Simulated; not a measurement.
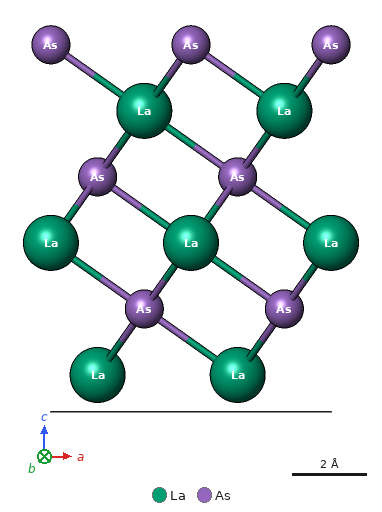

A slab of composition LaAs (cut from the Fm-3m phase), before the relaxation. A ball-and-stick model of the 2 × 2 repeat of the cell, outlined in the plane, without the vacuum, seen along the b axis.

The slab is the (1 1 1) face of LaAs.

These are results of an electronic-structure code, DFT PBE, scalar-relativistic, plane waves, PAW, not measurements.

The input:
```yaml
crystal:
  lattice:
    - [4.3798772738, 0.0, 0.0]
    - [-2.1899386369, 3.7930849846, 0.0]
    - [0.0, 0.0, 23.9403870474]
  atoms:
    - { symbol: La, position: [0.3333333333, 0.6666666667, 0.3132781431] }
    - { symbol: As, position: [0.6666666667, 0.3333333333, 0.3879668859] }
    - { symbol: La, position: [0.0, 0.0, 0.4626556286] }
    - { symbol: As, position: [0.3333333333, 0.6666666667, 0.5373443714] }
    - { symbol: La, position: [0.6666666667, 0.3333333333, 0.6120331141] }
    - { symbol: As, position: [0.0, 0.0, 0.6867218569] }
basis:
  ecutwfc: 420
kpoints:
  mp_grid: { grid: [9, 9, 1] }
hamiltonian:
  xc: pbe
scf:
  occupations: { method: gaussian, width: 0.1 }
output:
  forces: true
  eigenvalues: true
  write_density: true
  write_potential: true
  elf: true
  volumetric_format: npy
relax:
  adjacent_minimum: "off"
  f_tol: 0.02
  max_steps: 60
efield:
  axis: 3
  dipole_correction: true
  ramp_width: 0.04
```

Launched with:
```bash
dft run input.yaml --threads 2 --pin off --max-ram 5632MiB --backend cpu --events-out ev --progress --plain --runs-dir out
```

Question: Predict the outcome.

Answer: The largest moves relative to the layer's centre, 0.25 Å, are those of La1 and As6. As6 goes along the normal (−c). Largest moves by element: As 0.25 Å, La 0.25 Å. The cell doesn't change. Near-neighbour distances that change, for instance: La1–As2 3.097 → 2.925 Å, La5–As6 3.097 → 2.937 Å, La3–As4 3.097 → 2.980 Å, As2–La3 3.097 → 3.210 Å. Bond angles that change, for instance: La1–As2–La3 180.0° → 172.2°, La1–As2–La1 90.0° → 96.9°, As2–La1–As2 90.0° → 96.9°. The energy falls by 0.234 eV per cell of the calculation in 4 accepted moves (5 points after the start). Largest force component: 0.82 eV/Å at the start, 0.015 eV/Å at the end. 1 step only repeated the SCF at the same geometry. Cost: 54 s on 2 threads of Intel(R) Xeon(R) Platinum 8488C (Sapphire Rapids), with other jobs on the host, peak memory 0.75 GiB.

The structure at the end:

```xyz
6
Lattice="4.3799 0.0000 0.0000 -2.1899 3.7931 0.0000 0.0000 0.0000 23.9404" Properties=species:S:1:pos:R:3 pbc="T T T"
La    0.0000    2.5287    7.7457
As    2.1899    1.2644    9.2164
La    2.1899    3.7931   11.1939
As    0.0000    2.5287   12.7707
La    2.1899    1.2644   14.7002
As    2.1899    3.7931   16.1943
```

After the run, drawn alike:

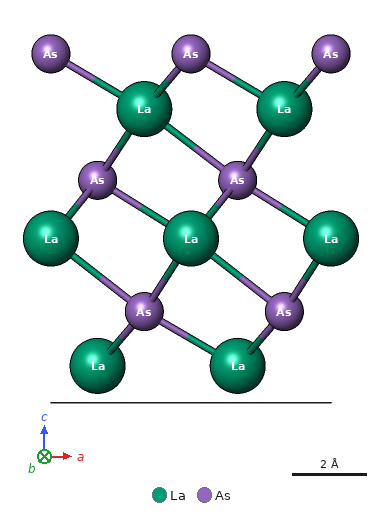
